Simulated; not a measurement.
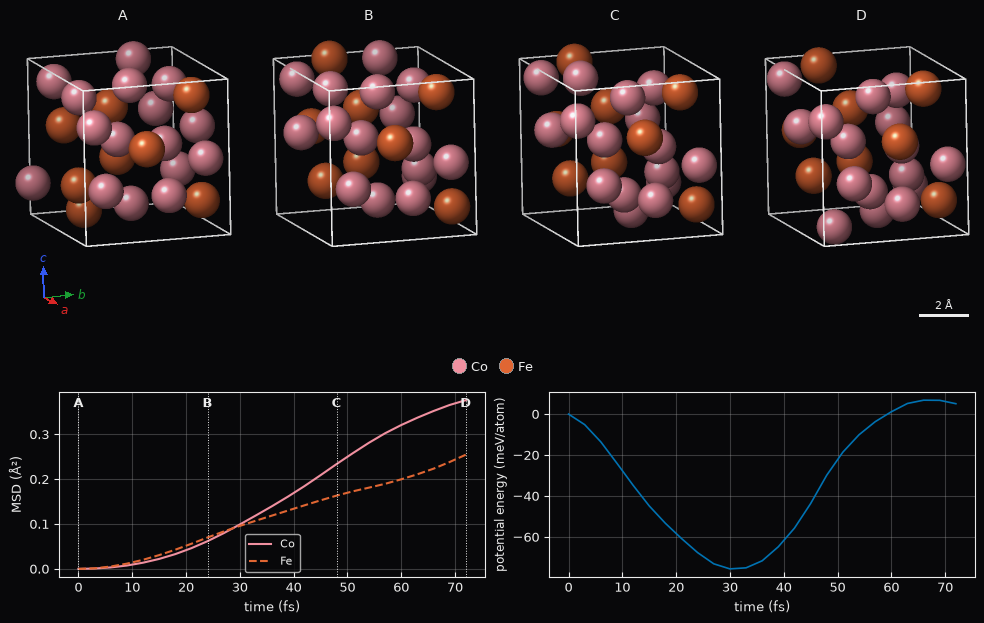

A Born-Oppenheimer molecular dynamics run of an amorphous cell of composition FeCo$_{2}$ (24 atoms in the cell), 72 fs long. Frames (A at 0 fs, B at 24 fs, C at 48 fs, D at 72 fs) and the history of the run. Style: spheres-only. Shown: the simulation cell, slightly off an axis. Atoms that leave the cell re-enter on the other side.

The calculation used DFT PBE, scalar-relativistic, plane waves, PAW. Settings: plane-wave cutoff 420 eV; k-point mesh 1 × 1 × 1; Fermi-Dirac smearing 0.222 eV; set temperature 2580 K; time step 3 fs.

Input file:
```yaml
crystal:
  lattice:
    - [6.685024, 0.006599, -0.19647]
    - [0.006599, 6.29341, 0.020057]
    - [-0.19647, 0.020057, 6.445154]
  atoms:
    - { symbol: Co, position: [0.4545249708, 0.5173543488, 0.1206087319] }
    - { symbol: Co, position: [0.5505398837, 0.3966500495, 0.5608032511] }
    - { symbol: Co, position: [0.7496065182, 0.2340573524, 0.2802470414] }
    - { symbol: Co, position: [0.8581732071, 0.8857628108, 0.4670960395] }
    - { symbol: Co, position: [0.3401067685, 0.8889893031, 0.289795003] }
    - { symbol: Co, position: [0.5167559337, 0.775818973, 0.8834031257] }
    - { symbol: Co, position: [0.5753272891, 0.1267325732, 0.8555037485] }
    - { symbol: Co, position: [0.8789670998, 0.1126502531, 0.7247437118] }
    - { symbol: Co, position: [0.6192047449, 0.6946673576, 0.5269316819] }
    - { symbol: Co, position: [0.0148570431, 0.0099484906, 0.1985218861] }
    - { symbol: Co, position: [0.2537731847, 0.0786442161, 0.895769968] }
    - { symbol: Co, position: [0.1591855823, 0.6666399063, 0.9768251767] }
    - { symbol: Co, position: [0.7121329017, 0.4258801839, 0.9401682406] }
    - { symbol: Co, position: [0.4479407463, 0.9887858586, 0.5836469541] }
    - { symbol: Co, position: [0.862892966, 0.6268726834, 0.2476306975] }
    - { symbol: Co, position: [0.146693828, 0.817526361, 0.6445798729] }
    - { symbol: Fe, position: [0.6722998828, 0.9240298643, 0.1559295419] }
    - { symbol: Fe, position: [0.3220071362, 0.4352075465, 0.7206492766] }
    - { symbol: Fe, position: [0.9409805899, 0.4492823231, 0.5751983599] }
    - { symbol: Fe, position: [0.0410923163, 0.3486650405, 0.0058346306] }
    - { symbol: Fe, position: [0.1631268404, 0.1753085874, 0.588073598] }
    - { symbol: Fe, position: [0.2085319805, 0.5232291014, 0.3681930303] }
    - { symbol: Fe, position: [0.8550612809, 0.7977907592, 0.8795260384] }
    - { symbol: Fe, position: [0.304172677, 0.21669664, 0.2273402541] }
  symmetry: { detect: false }
basis:
  ecutwfc: 420
  xc_grid: 1
kpoints:
  mp_grid: { grid: [1, 1, 1], shift: [0.25, 0.25, 0.25] }
hamiltonian:
  xc: pbe
scf:
  occupations: { method: fermi_dirac, width: 0.2223 }
  lower_state_search: "off"
  convergence: { dr2_threshold: 1.0e-05 }
output:
  forces: true
  stress: true
md:
  timestep: 3.0
  n_steps: 24
  ensemble: nvt_langevin
  friction: 0.005
  temperature: 2580.0
  initial_velocities: maxwell_boltzmann
  seed: 89961
```

Command:
```bash
dft run input.yaml --threads 2 --pin off --max-ram 5120MiB --backend cpu --events-out ev --progress --plain --runs-dir out
```

Question: What happens in this trajectory?

Answer: Root-mean-square distances from the starting positions over the second half, with the common drift of all atoms taken out: Co 0.52 Å, Fe 0.43 Å. The run lasts only 72 fs, too short to tell vibration from diffusion. Over the second half the temperature averages 2323 K (spread ±200 K). The potential energy still changes at the end, so equilibrium isn't shown. The potential energy in the second half lies on average 21.0 meV per atom below the first frame. The mean pressure there is 9.9 GPa.

Limits of the set-up: the k-point mesh may be coarse for a cell with partly filled bands; the periodic images lie only 6.3 Å apart, so the values are limited by the cell's size.

The run took 6.8 min on 2 threads of AMD EPYC (Zen 3), with other jobs on the host, peak memory 0.74 GiB.
